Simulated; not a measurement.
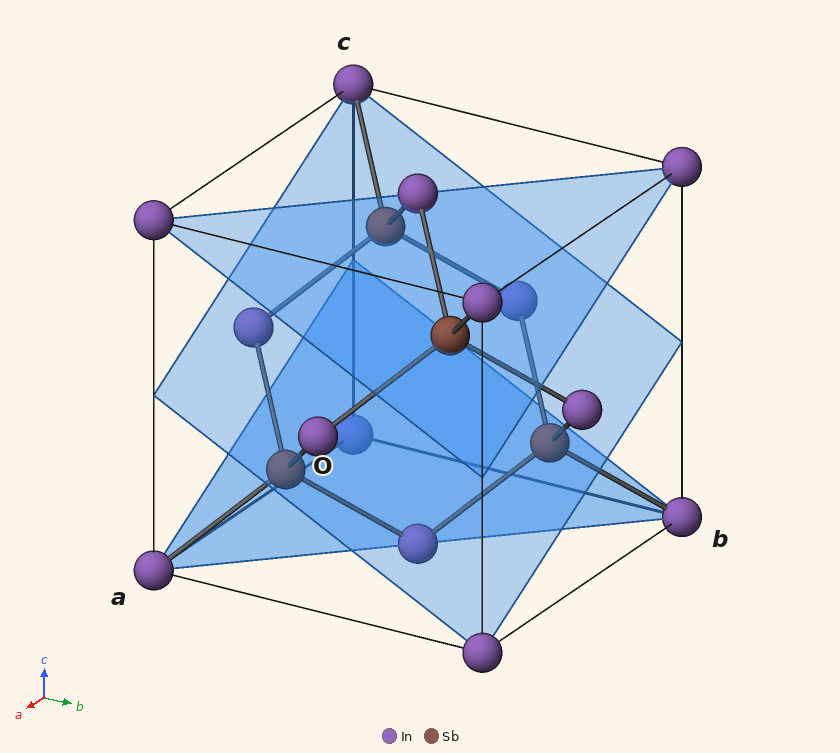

Crystal: InSb, the input geometry of an electronic-structure calculation (not necessarily at equilibrium); the starting structure was generated, so it need not be a known form of this composition. Every member of one family of equally spaced planes, hx + ky + lz = a whole number, that cuts the unit cell is shaded (one member passes through the origin O, touching the cell only at an edge or corner). All values are computed from the atomic coordinates in the standard setting (tolerance 0.002 Å).

a = 6.559 Å, b = 6.559 Å, c = 6.559 Å, α = 90.00°, β = 90.00°, γ = 90.00°.

**Which (hkl) family is drawn?**

(1 1 2); the opposite sign names the same planes. The member next to the origin meets the axes a at 1, b at 1, c at 1/2.

**What is the spacing?**

d = 2.678 Å.

**Which atoms of the cell lie in these planes (within 0.03 Å)?**

2 of the 4 In, 2 of the 4 Sb.

**The space group is F-43m, No. 216. How many reflections hkl are equivalent to this one (itself included), and does it occur?**

24 reflections are equivalent in the Laue class m-3m. The reflection is systematically absent, by the centring.

The PBE single point behind this (2 atoms in its input) took 1.4 s of wall time on 2 threads (processor not recorded). The program was a development build.
